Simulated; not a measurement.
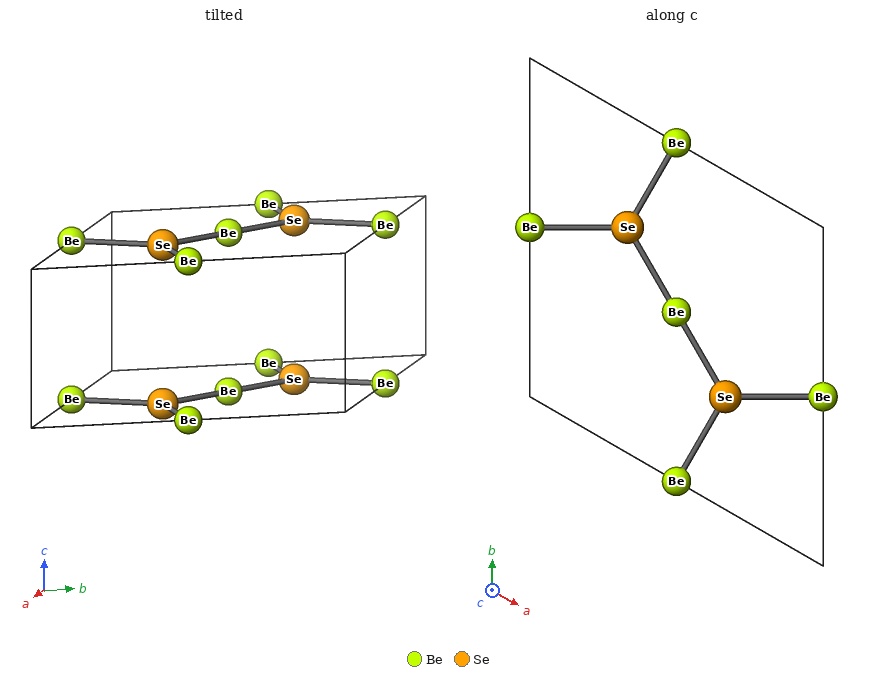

A ball-and-stick rendering, viewed slightly off an axis and along the c axis. The conventional unit cell is outlined; an atom on or near a face, edge or corner is repeated at each equivalent position. Cell: a = 7.19 Å, b = 7.19 Å, c = 3.56 Å, α = 90.00°, β = 90.00°, γ = 120.00°.

The structure was taken from a random cell made by a generator, so it need not be a real form of the compound. Earlier steps of the study may have refined or changed the cell and positions. It was run through an electronic-structure code as a DFT input.

> What structure is drawn here?

Its composition is Be₃Se₂. The lattice is primitive hexagonal and the space group P6/mmm (No. 191). Counting shared atoms by their share gives 3 Be, 2 Se, or 5 atoms. Each Be atom has two Se in a linear arrangement at about 2.1 Å around it. The neighbours of Se are three Be in a trigonal planar arrangement at about 2.1 Å. The contacts within bonding distance build Be3Se2 layers parallel to (001).

Run with DFT PBE, scalar-relativistic, plane waves, PAW and these settings: 420 eV cutoff, Brillouin-zone sampling on a 6×6×10 mesh, Gaussian smearing of 0.1 eV, no spin polarisation.

> What is the band gap, if any?

No gap: in this calculation bands cross the Fermi level.

> What net charge does each kind of atom have (Bader)?

Be +1.38 e; Se -2.07 e.

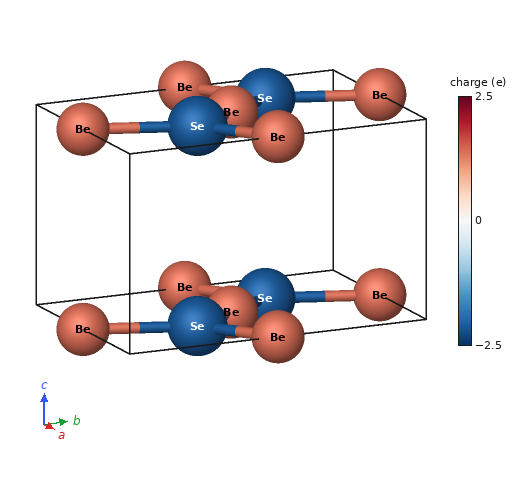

The atoms coloured by those charges. The run's cell of 5 atoms is drawn.

> Has the structure come to rest?

Yes. All forces vanish to within 0.01 eV/Å. The pressure is 0.0 GPa, close to zero.

Run time: the PBE single point behind this (5 atoms in its input) needed 55 s of wall time on one thread of Intel Xeon 6975P-C (Granite Rapids), with a peak memory of 0.67 GiB. The command was `dft run input.yaml --threads 1 --pin off --max-ram 2048MiB --backend cpu --events-out ev --progress --plain --runs-dir out`. The host was shared, and the program was a development build.
